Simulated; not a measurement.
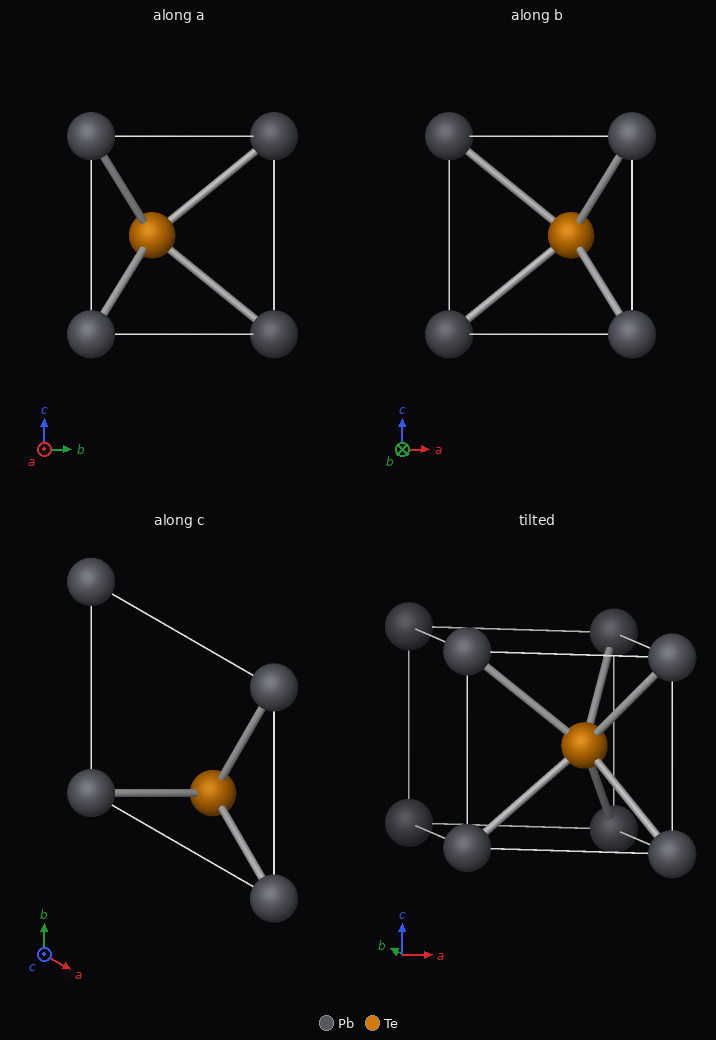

A ball-and-stick rendering, viewed along the a axis, along the b axis, along the c axis and slightly off an axis. The conventional unit cell is drawn as a box.

Lattice parameters: a = 4.467 Å, b = 4.467 Å, c = 4.191 Å, α = 90.00°, β = 90.00°, γ = 120.00°.

> Put the structure into a table of Wyckoff sites.

Space group P-6m2 (No. 187).
```tsv
atom	site	x	y	z
Pb	1a	0.0000	0.0000	0.0000
Te	1f	0.6667	0.3333	0.5000
```

It goes back to a structure type filled with these elements by a generator (whether the compound takes this form wasn't checked). It was relaxed at fixed volume with DFT r2SCAN, scalar-relativistic, plane waves, PAW.

Time and hardware: the r2SCAN fixed-volume relaxation behind this took 18 s (wall time) on 2 threads of Intel Xeon 6975P-C (Granite Rapids). Shared host; development build.
